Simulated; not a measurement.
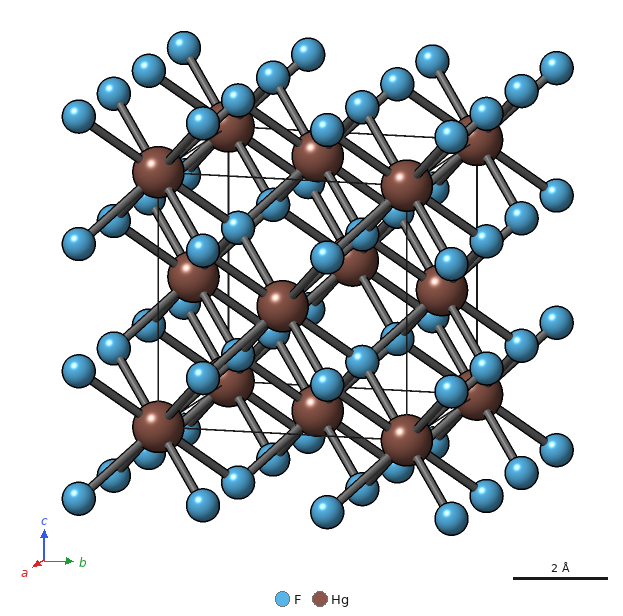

Ball-and-stick drawing of the structure, looking slightly off an axis. The wireframe shows the drawn cell (a repeat of the simulation cell). Bonds that leave the box are completed with the atoms at their other ends.

HgF2, a = 5.547 Å, b = 5.547 Å, c = 5.547 Å, α = 90.00°, β = 90.00°, γ = 89.25°. Strictly the space group is Immm (No. 71, within 0.01 Å). It is a distorted form of a face-centred cubic structure, space group Fm-3m (No. 225) within 0.25 Å: fluorite (CaF₂ type). Its origin is a structure type filled with these elements by a generator (whether the compound takes this form wasn't checked). The cell was then strained or its atoms displaced on purpose. It went into a calculation with the program.

This one geometry was computed with an electronic-structure code (DFT, plane waves, PAW) at three levels of theory: PBE, HSE06 and r2SCAN. It was relaxed with r2SCAN and then strained.

### Which level gives the highest pressure at this volume, and what does that say about its equilibrium volume?

Highest: PBE (5.1 GPa), which points to the largest equilibrium volume. Lowest, with the smallest volume: r2SCAN (0.0 GPa). Levels within 0.5 GPa of each other can't be told apart.

### How does the band gap change with the level of theory?

PBE: a gap of 0.91 eV, direct; r2SCAN: a gap of 1.47 eV, direct; HSE06: a gap of 2.87 eV, direct.

### Collect the results in a table.

| level | cutoff (eV) | k-mesh of the run's cell | gap (eV) | pressure (GPa) |
| --- | --- | --- | --- | --- |
| PBE | 420 | 8×8×8 | 0.91 | 5.1 |
| HSE06 | 420 | 6×6×6 | 2.87 | 1.0 |
| r2SCAN | 500 | 8×8×8 | 1.47 | 0.0 |

Gaps are taken on the k-mesh, the band path or extra points of each run.

Wall-clock times with 3 atoms in the input: PBE single point, 2.3 s; r2SCAN single point, 5.4 s; HSE06 single point, 64 s. They ran on 4 threads (processor not recorded). Each time covers all that its run computed. The program was a development build.
